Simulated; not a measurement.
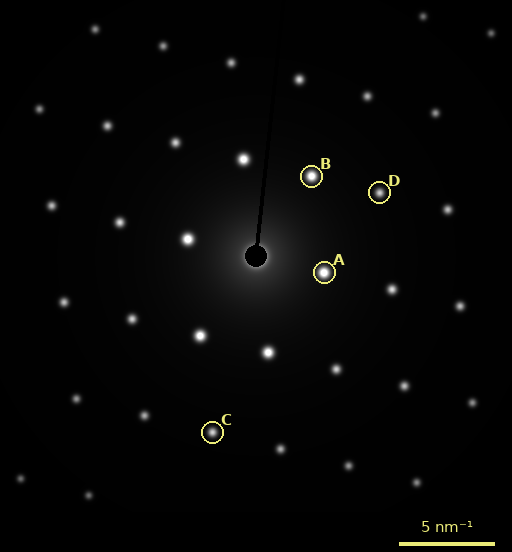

Computed electron diffraction pattern, 200 kV, single scattering only, B = 0.5 Å². The zone axis points towards the electron source and the pattern is seen from the source side.

The sample is HfN, space group P6_3/mmc (No. 194), a = 3.12 Å, c = 5.61 Å (hexagonal axes). Structure: coordinates from a relaxation with DFT PBEsol, scalar-relativistic, plane waves, PAW; the starting structure was generated, so it need not be a known form of this composition.

Spot A is indexed 0 -1 0 and spot B 1 -1 -2.

Index the other marked spots.

C = A − 2B = -2 1 4 (d = 1.044 Å). D = A + B = 1 -2 -2 (d = 1.365 Å).

Which zone axis is this?

The cross product of A and B is parallel to [201]; every spot obeys hu + kv + lw = 0.

What are the spacings of A and B and the angle between them?

d(A) = 2.706 Å, d(B) = 1.948 Å, and the angle is 68.9°.

Cost: the PBEsol cell relaxation behind this (4 atoms in its input) needed 43 s on 4 threads (processor not recorded). The program was a development build.
